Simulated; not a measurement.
Zr

```
Zr
1.0
     3.20124    0.00000    0.00000
    -1.60062    2.77235    0.00000
     0.00000    0.00000    7.83740
Zr
3
Direct
  0.00000 0.00000 0.00000
  0.33333 0.66667 0.33333
  0.66667 0.33333 0.66667
```

Space group Fm-3m (the run itself found R-3m); a generated structure, not necessarily the stable one.

Computed with DFT PBE, scalar-relativistic, plane waves, PAW.

What will maps of the valence pseudo-density and electron localisation function show?

Zr–Zr (3.20 Å): ρ at the midpoint is about 0.17 e/Å³; the ELF is about 0.20 at the midpoint: no localised pair shows between them.

Metal or insulator at this level of theory?

It is metallic or semimetallic at this level of theory: no gap opens.

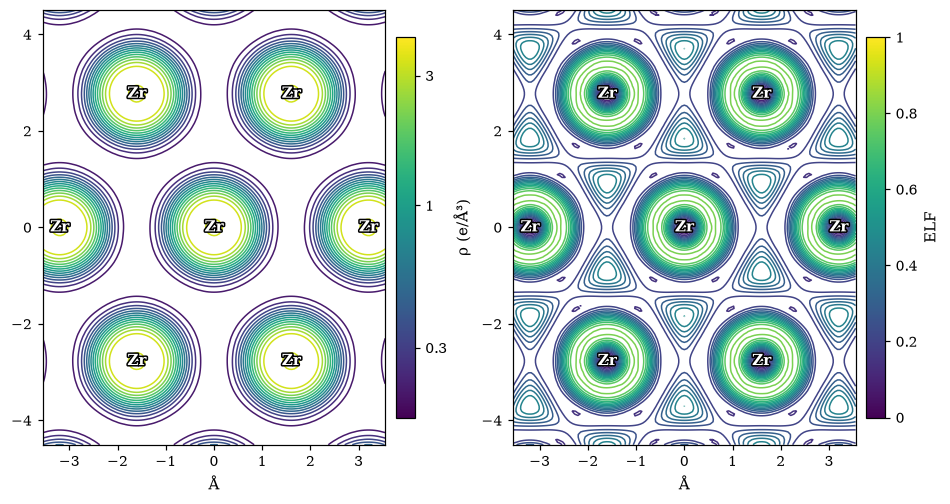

Computed valence pseudo-density and electron localisation function on the (101̄) plane of the calculation cell, in this order. 

In a PAW calculation such maps are meaningful between the atoms, not at the nuclei.

Run time: the PBE single point behind this (3 atoms in its input) needed 2.7 min on one thread of Arm Neoverse N1, with a peak memory of 1.2 GiB. The host was shared, so the time is rough. The program was a development build.
